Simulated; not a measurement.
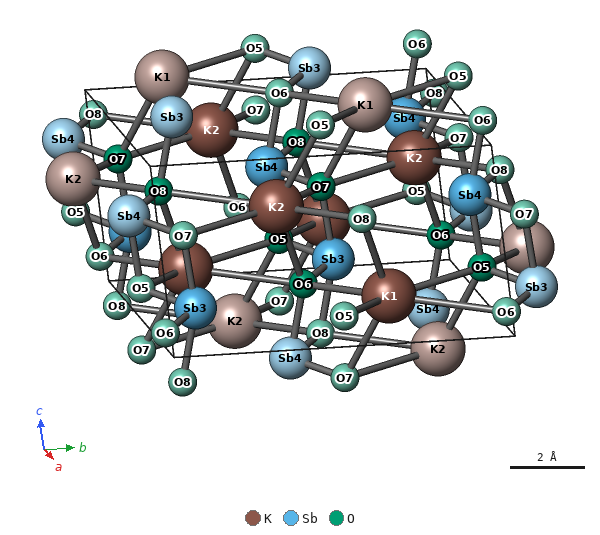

**Figure 1.** The input geometry of run 1 (ball-and-stick view of the cell 2 times as large as that of the calculation, set on its symmetry axes, seen slightly off an axis; neighbours outside the cell are drawn fainter; atoms are numbered from 1 in the order of the input).

**Mending a single-point calculation on KSbO2**

System: KSbO2 (C2/c, 8 atoms in the cell).
Method of run 1: DFT, PBE, plane waves, PAW, Ueff = -5 eV on K p, no spin polarisation.

The structure is a generated one, with these elements put on the sites of a known structure type; it need not be a known phase. Some settings of this run were made unusual or wrong on purpose. Text and figures count atoms from 1; the logs count them from 0 in places.

### The input, run 1
```yaml
crystal:
  lattice:
    - [3.927004, 4.736464, 0.0]
    - [3.927004, -4.736464, 0.0]
    - [2.856429, 0.0, -4.589045]
  atoms:
    - { symbol: K, position: [0.64782, 0.35218, 0.75] }
    - { symbol: K, position: [0.35218, 0.64782, 0.25] }
    - { symbol: Sb, position: [0.08025, 0.91975, 0.75] }
    - { symbol: Sb, position: [0.91975, 0.08025, 0.25] }
    - { symbol: O, position: [0.7868, 0.8742, 0.7015] }
    - { symbol: O, position: [0.1258, 0.2132, 0.7985] }
    - { symbol: O, position: [0.2132, 0.1258, 0.2985] }
    - { symbol: O, position: [0.8742, 0.7868, 0.2015] }
  symmetry: { tolerance: 0.0003 }
kpoints:
  mp_grid: { grid: [4, 4, 4], shift: [0, 0, 0] }
magnetization:
  spin_polarized: false
scf:
  occupations: { method: fermi_dirac, width: 0.0701 }
  max_iter: 50
hamiltonian:
  pseudopotentials: { kind: paw }
  xc: pbe
  hubbard: { sites: [{ species: K, l: p, u_eff: -5.0 }] }
basis:
  ecutwfc: 420
output:
  forces: true
  stress: true
  eigenvalues: true
```

Launched with:
```bash
dft run input.yaml --threads 1 --pin off --max-ram 2560MiB --backend cpu --events-out ev --progress --plain --runs-dir out
```

Hardware: 1 thread of Arm Neoverse V2, 128 GiB of memory available, shared host.

### Output, shortened to warnings, some set-up lines, iterations and results (run 1)
```
Basis set: ecut = 420 eV, 3327 PW (Γ), exchange–correlation on 90×90×80 points (8 copies of the dense FFT grid, shifted against one another)
Symmetry: 4 space group operations
k-points: 24 of 64
Initial density: superposition of atomic densities (chi_scale 0.1, normalization cell, long waves of neutral atoms under a Hubbard term (reshape's long-wave potential 0.06 eV rms, cloud 2.69 Å wide))
[...]
SCF iter   1: F=—  HF=-18322.276693 eV  |F-HF|=—  |Δ(HF+E_count)|=         —  Δρ=5.58e-2  dr2=8.61e0  ethr=3.10e-3  ⟨swp⟩=9.5  Hψ=5209  notcnv=0
SCF iter   2: F=—  HF=-18319.356573 eV  |F-HF|=—  |Δ(HF+E_count)|=    2.92e0  Δρ=2.69e-2  dr2=1.79e0  ethr=3.10e-3  ⟨swp⟩=4.8  Hψ=2553  notcnv=0  defer=33
SCF iter   3: F=—  HF=-18318.836321 eV  |F-HF|=—  |Δ(HF+E_count)|=   5.20e-1  Δρ=1.89e-2  dr2=5.30e-1  ethr=2.48e-3  ⟨swp⟩=4.3  Hψ=2066  notcnv=0  defer=33
SCF iter   4: F=—  HF=-18318.719877 eV  |F-HF|=—  |Δ(HF+E_count)|=   1.16e-1  Δρ=5.19e-3  dr2=5.06e-2  ethr=7.36e-4  ⟨swp⟩=3.7  Hψ=1851  notcnv=0  defer=47
SCF iter   5: F=—  HF=-18318.723946 eV  |F-HF|=—  |Δ(HF+E_count)|=   4.07e-3  Δρ=1.18e-3  dr2=3.76e-3  ethr=7.02e-5  ⟨swp⟩=3.1  Hψ=1502  notcnv=0  defer=47
SCF iter   6: F=—  HF=-18318.724937 eV  |F-HF|=—  |Δ(HF+E_count)|=   9.90e-4  Δρ=3.23e-4  dr2=2.78e-4  ethr=5.22e-6  ⟨swp⟩=2.0  Hψ=1345  notcnv=0  defer=47
SCF iter   7: F=—  HF=-18318.725202 eV  |F-HF|=—  |Δ(HF+E_count)|=   2.66e-4  Δρ=9.33e-5  dr2=2.45e-5  ethr=3.86e-7  ⟨swp⟩=2.1  Hψ=1544  notcnv=0  defer=47
SCF iter   8: F=—  HF=-18318.725218 eV  |F-HF|=—  |Δ(HF+E_count)|=   1.53e-5  Δρ=3.00e-5  dr2=2.42e-6  ethr=3.40e-8  ⟨swp⟩=2.0  Hψ=1871  notcnv=0  defer=47
SCF iter   9: F=—  HF=-18318.725219 eV  |F-HF|=—  |Δ(HF+E_count)|=   1.54e-6  Δρ=7.58e-6  dr2=1.57e-7  ethr=3.36e-9  ⟨swp⟩=2.0  Hψ=1794  notcnv=0  defer=47
SCF iter  10: F=-18318.725219 eV  HF=-18318.725219 eV  |F-HF|=9.11e-9  |Δ(HF+E_count)|=   1.78e-7  Δρ=2.06e-6  dr2=1.09e-8  ethr=1.39e-10  ⟨swp⟩=16.8  Hψ=5985  notcnv=0
SCF 1 converged in 10 iterations: F = -18318.725219 eV  dr2 = 1.09e-8
SCF converged after 10 iterations
Free energy (F): -18318.725219 eV
Harris-Foulkes:  -18318.725219 eV  (|F-HF|=9.11e-9)
Internal energy: -18318.725219 eV  (E = F + TS)
E sigma→0 (E₀):  -18318.725219 eV
Entropy (-TS):   -0.000000 eV (-0.000 meV/atom)
Fermi energy:    6.459945 eV
--- Per-component energies (eV) ---
  E_band       = -712.159421
  E_kinetic    = 1631.657119
  E_local      = -7729.250704  (includes V_loc(G=0)·N_el)
  E_nonlocal   = 951.769947
  E_hartree    = 3271.373355
  E_xc         = -844.280677
  E_vxc        = -901.578981  (∫ρ·V_xc dr)
  E_hubbard    = -3.403062  (on-site DFT+U / exact-exchange correction)
  E_vhub       = -2.892356  (the Hubbard potential's part of the band-sum identity)
  E_paw        = -11355.946258  (= ΣΔE_a)
  E_vpaw       = -1204.622411  (= ΣTr[D̂ρ^β])
  E_aug_tail   = 0.009694  (compensation charges beyond the density's cutoff)
  E_ewald      = -4240.654633
  E_smearing   = -0.000000  (= −TS)
  E_closure    = 0.000000  (closes the sum)
  Σ components = -18318.725219   (vs F -18318.725219, Δ=0.00e0)
--- Forces (eV/Å), atoms counted from 1 ---
  atom   1  K      0.00000000    -0.15173418    -0.00000000
  atom   2  K     -0.00000000     0.15173418     0.00000000
  atom   3  Sb     0.00000000     3.57641939    -0.00000000
  atom   4  Sb     0.00000000    -3.57641939     0.00000000
  atom   5  O     -1.84276415    -1.25605362    -0.93773885
  atom   6  O      1.84276415    -1.25605362     0.93773885
  atom   7  O      1.84276415     1.25605362     0.93773885
  atom   8  O     -1.84276415     1.25605362    -0.93773885
  max |Σ_I F_I| component: 4.44e-16 eV/Å
--- Stress (GPa, compression-positive) ---
        8.533456      -0.000000      -2.444339
       -0.000000       5.366172       0.000000
       -2.444339       0.000000       7.059095
  P = ⅓ Tr σ = 6.9862 GPa (69.862 kbar)
Occupation matrices written to [file]
```

Q: What went wrong, and how is the input to be mended?

A: The input was spoiled on purpose: an enormous or negative U (`hamiltonian.hubbard`). Such a U lies far outside the physical range. The run converged all the same; its numbers are those of the faulty input and shouldn't be used.

A run of the same system that converges differs from this input as follows (lines with − go, lines with + come):
```diff
-  max_iter: 50
-  hubbard: { sites: [{ species: K, l: p, u_eff: -5.0 }] }
```

### Output, shortened to warnings, some set-up lines, iterations and results (run 2)
```
Basis set: ecut = 420 eV, 3327 PW (Γ), exchange–correlation on 90×90×80 points (8 copies of the dense FFT grid, shifted against one another)
Symmetry: 4 space group operations
k-points: 24 of 64
Initial density: superposition of atomic densities (neutral atoms: chi_scale 0, normalization atom), corrected by the library's trained network
[...]
SCF iter   1: F=—  HF=-18315.576354 eV  |F-HF|=—  |Δ(HF+E_count)|=         —  Δρ=1.87e-3  dr2=3.56e-3  ethr=1.77e-3  ⟨swp⟩=8.3  Hψ=5286  notcnv=0
SCF iter   2: F=—  HF=-18315.578128 eV  |F-HF|=—  |Δ(HF+E_count)|=   1.77e-3  Δρ=9.61e-4  dr2=1.05e-3  ethr=4.94e-6  ⟨swp⟩=2.1  Hψ=2058  notcnv=0
SCF iter   3: F=—  HF=-18315.579248 eV  |F-HF|=—  |Δ(HF+E_count)|=   1.12e-3  Δρ=5.22e-4  dr2=4.05e-4  ethr=1.46e-6  ⟨swp⟩=2.0  Hψ=1566  notcnv=0
SCF iter   4: F=—  HF=-18315.579327 eV  |F-HF|=—  |Δ(HF+E_count)|=   7.95e-5  Δρ=1.13e-4  dr2=2.77e-5  ethr=5.62e-7  ⟨swp⟩=2.0  Hψ=1411  notcnv=0
SCF iter   5: F=—  HF=-18315.579338 eV  |F-HF|=—  |Δ(HF+E_count)|=   1.12e-5  Δρ=3.93e-5  dr2=3.80e-6  ethr=3.84e-8  ⟨swp⟩=3.0  Hψ=1833  notcnv=0
SCF iter   6: F=—  HF=-18315.579344 eV  |F-HF|=—  |Δ(HF+E_count)|=   5.43e-6  Δρ=1.36e-5  dr2=4.40e-7  ethr=5.28e-9  ⟨swp⟩=2.0  Hψ=1482  notcnv=0
SCF iter   7: F=-18315.579344 eV  HF=-18315.579344 eV  |F-HF|=2.77e-8  |Δ(HF+E_count)|=   6.99e-7  Δρ=2.95e-6  dr2=2.13e-8  ethr=1.39e-10  ⟨swp⟩=10.5  Hψ=4976  notcnv=0
SCF 1 converged in 7 iterations: F = -18315.579344 eV  dr2 = 2.13e-8
SCF converged after 7 iterations
Free energy (F): -18315.579344 eV
Harris-Foulkes:  -18315.579344 eV  (|F-HF|=2.77e-8)
Internal energy: -18315.579344 eV  (E = F + TS)
E sigma→0 (E₀):  -18315.579344 eV
Entropy (-TS):   -0.000000 eV (-0.000 meV/atom)
Fermi energy:    6.881817 eV
--- Per-component energies (eV) ---
  E_band       = -695.373581
  E_kinetic    = 1634.838579
  E_local      = -7745.648180  (includes V_loc(G=0)·N_el)
  E_nonlocal   = 951.736888
  E_hartree    = 3285.342961
  E_xc         = -845.775532
  E_vxc        = -903.448586  (∫ρ·V_xc dr)
  E_paw        = -11355.429153  (= ΣΔE_a)
  E_vpaw       = -1203.554281  (= ΣTr[D̂ρ^β])
  E_aug_tail   = 0.009726  (compensation charges beyond the density's cutoff)
  E_ewald      = -4240.654633
  E_smearing   = -0.000000  (= −TS)
  E_closure    = 0.000000  (closes the sum)
  Σ components = -18315.579344   (vs F -18315.579344, Δ=0.00e0)
--- Forces (eV/Å), atoms counted from 1 ---
  atom   1  K      0.00000000    -0.15617765    -0.00000000
  atom   2  K     -0.00000000     0.15617765     0.00000000
  atom   3  Sb     0.00000000     3.64005549    -0.00000000
  atom   4  Sb     0.00000000    -3.64005549     0.00000000
  atom   5  O     -1.90216512    -1.26445202    -1.03851903
  atom   6  O      1.90216512    -1.26445202     1.03851903
  atom   7  O      1.90216512     1.26445202     1.03851903
  atom   8  O     -1.90216512     1.26445202    -1.03851903
  max |Σ_I F_I| component: 2.22e-16 eV/Å
--- Stress (GPa, compression-positive) ---
        9.167051      -0.000000      -2.505663
       -0.000000       6.008662       0.000000
       -2.505663       0.000000       8.027776
  P = ⅓ Tr σ = 7.7345 GPa (77.345 kbar)
```

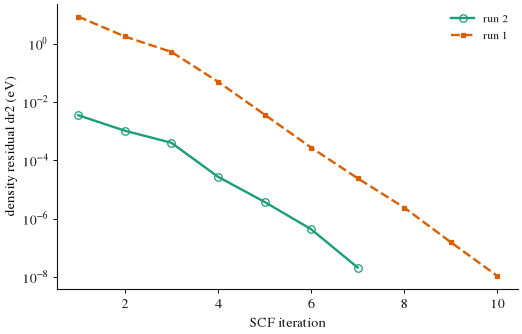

**Figure 2.** Convergence of the two runs: density residual dr2 against the SCF iteration. Run 2 takes 7 iterations in all, and run 1 takes 10.

### The two runs side by side

```tsv
quantity	run 1	run 2
outcome	converged	converged
free energy per atom (eV)	−2289.8407	−2289.4474
pressure (GPa)	6.99	7.73
largest force (eV/Å)	3.576	3.640
SCF iterations	10	7
irreducible k-points	24	24
plane waves at Γ	3327	3327
wall time (shared host)	16 s	10 s
```

The total energies belong to different models, so their difference says nothing on which is more stable or more accurate. The pressure goes from 6.99 to 7.73 GPa. The largest force goes from 3.576 to 3.640 eV/Å. The SCF takes 7 iterations against 10. On the same kind of shared host run 2 took about 0.64 times as long. The two runs start from different initial densities, which also moves the count.

Notes on run 2: The cell is under a pressure of 7.7 GPa at this level, so it is not at its volume of zero pressure.
